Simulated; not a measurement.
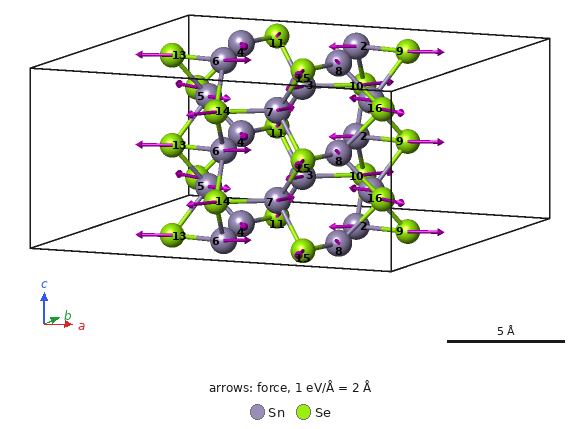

Starting geometry of a wire of composition SnSe with the computed forces as purple arrows. A ball-and-stick model of the 2 repeat of the cell, with the vacuum cut short, seen slightly off an axis.

Case: (4,4) tube.

The calculation used DFT PBE, scalar-relativistic, plane waves, PAW.

Input file:
```yaml
crystal:
  lattice:
    - [18.3, 0.0, 0.0]
    - [0.0, 18.6, 0.0]
    - [0.0, 0.0, 3.9142624123]
  atoms:
    - { symbol: Sn, position: [0.6867708112, 0.5492379092, 0.5] }
    - { symbol: Sn, position: [0.596679686, 0.6647532552, 1.0] }
    - { symbol: Sn, position: [0.449954912, 0.6837583788, 0.5] }
    - { symbol: Sn, position: [0.3325458717, 0.5951203363, 1.0] }
    - { symbol: Sn, position: [0.3132291888, 0.4507620908, 0.5] }
    - { symbol: Sn, position: [0.403320314, 0.3352467448, 1.0] }
    - { symbol: Sn, position: [0.550045088, 0.3162416212, 0.5] }
    - { symbol: Sn, position: [0.6674541283, 0.4048796637, 1.0] }
    - { symbol: Se, position: [0.7410535514, 0.6369276177, 1.0] }
    - { symbol: Se, position: [0.5720409005, 0.7645238446, 0.5] }
    - { symbol: Se, position: [0.3608276672, 0.7371655909, 1.0] }
    - { symbol: Se, position: [0.2311396989, 0.5708789505, 0.5] }
    - { symbol: Se, position: [0.2589464486, 0.3630723823, 1.0] }
    - { symbol: Se, position: [0.4279590995, 0.2354761554, 0.5] }
    - { symbol: Se, position: [0.6391723328, 0.2628344091, 1.0] }
    - { symbol: Se, position: [0.7688603011, 0.4291210495, 0.5] }
basis:
  ecutwfc: 420
kpoints:
  mp_grid: { grid: [1, 1, 12] }
hamiltonian:
  xc: pbe
scf:
  occupations: { method: gaussian, width: 0.05 }
output:
  forces: true
  stress: true
  eigenvalues: true
  populations: true
  write_density: true
  write_potential: true
  elf: true
  volumetric_format: npy
relax:
  adjacent_minimum: "off"
  f_tol: 0.02
  max_steps: 45
  cell: { fix: [a, b, alpha, beta, gamma], stress_tol: 0.03 }
```

Launched with:
```bash
dft run input.yaml --threads 4 --pin off --max-ram 11264MiB --backend cpu --events-out ev --progress --plain --runs-dir out
```

Question: Is this structure relaxed? If not, where do the atoms go?

Answer: It isn't relaxed: the largest force vector, on Se atoms, is 0.80 eV/Å. The final displacements follow the starting forces only in part (cosine between the two patterns 0.49). The largest moves relative to the structure's centre, 0.095 Å, are those of 8 atoms (Sn1, Sn2, Sn3, Sn4 and others). By element the largest moves are Sn 0.095 Å, Se 0.015 Å. Along the periodic axis the drawn cell goes c 7.829 → 8.189 Å (+4.6 %). Among the contacts that change: Sn1–Se16 2.692 → 2.792 Å, Sn1–Se9 2.734 → 2.776 Å. Among the angles between lasting bonds that change: Se14–Sn6–Se14 91.4° → 95.0°, Sn6–Se14–Sn6 91.4° → 95.0°, Se13–Sn6–Se14 107.0° → 104.4°. Over 5 accepted moves (7 points after the start) the energy falls by 0.387 eV per cell of the calculation. Largest force component: 0.78 eV/Å at the start, 0.0095 eV/Å at the end. The line search rejected the trial step at point 1 of the run, counted from 0. The SCF was repeated once at an unchanged geometry on a basis and grid sized afresh for the cell, which shifted the energy by 3.6 meV per cell of the calculation at most. The run took 9.1 min on 4 threads of Arm Neoverse V1 (shared host), peak memory 4.7 GiB.
